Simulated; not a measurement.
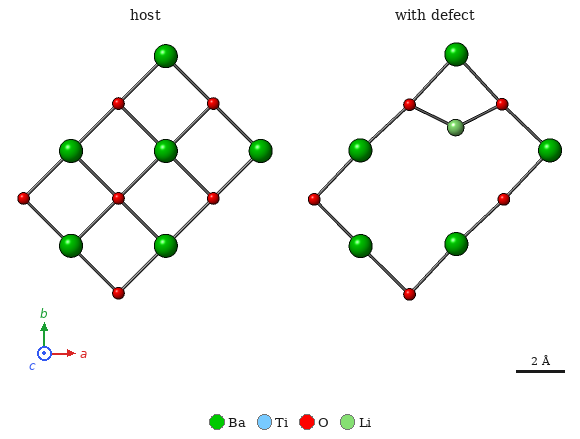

Left: perfect BaTiO₃. Right: the same region with a pair of point defects, after relaxing the atoms in a supercell of 40 sites. Style: ball-and-stick. Shown: the atoms within 5.3 Å of one point, in a slice 3.4 Å thick across the line of sight, along the c axis.

These are results of DFT, PBEsol, PAW, plane waves, not measurements. (plane-wave cutoff 420 eV; k-point mesh 1 × 1 × 1; mesh shifted by (0.25, 0.25, 0.25); no spin polarisation) Fermi-Dirac smearing of 0.01 eV. A uniform background neutralises the charged cell. The axes drawn are those of the host's conventional cell.

What kind of defect was made?

A barium atom is replaced by lithium and an oxygen atom is taken out (a vacancy), the two sites 2.8 Å apart.

The charge state of the cell is −1.

How does the lattice respond?

In the host the Ba atom has 12 O at 2.81 Å; the Li atom ends with 4 O at 2.11 to 2.22 Å. Around the empty O site the host had 2 Ti at 1.99 Å; after relaxation the nearest atoms are 2 Ti at 2.07 to 2.11 Å. Of the host's atoms, a titanium atom moves furthest from its site, by 0.18 Å. The Li atom itself moves about 0.99 Å from where it was put, the exact value depending on how a shift of the host is counted.

Limits of the set-up: the periodic images lie only 7.9 Å apart, so the values are limited by the cell's size; the cell is charged, on a uniform background, and energies carry no finite-size correction.

The PBEsol relaxation behind this (39 atoms in its input) took 50 s of wall time on 7 threads of Arm Neoverse V2. The command was `dft run in.yaml --threads 7 --pin off --max-ram 13300MiB --runs-dir r --events-out ev --progress --plain`. The machine was shared, and the program was a development build.
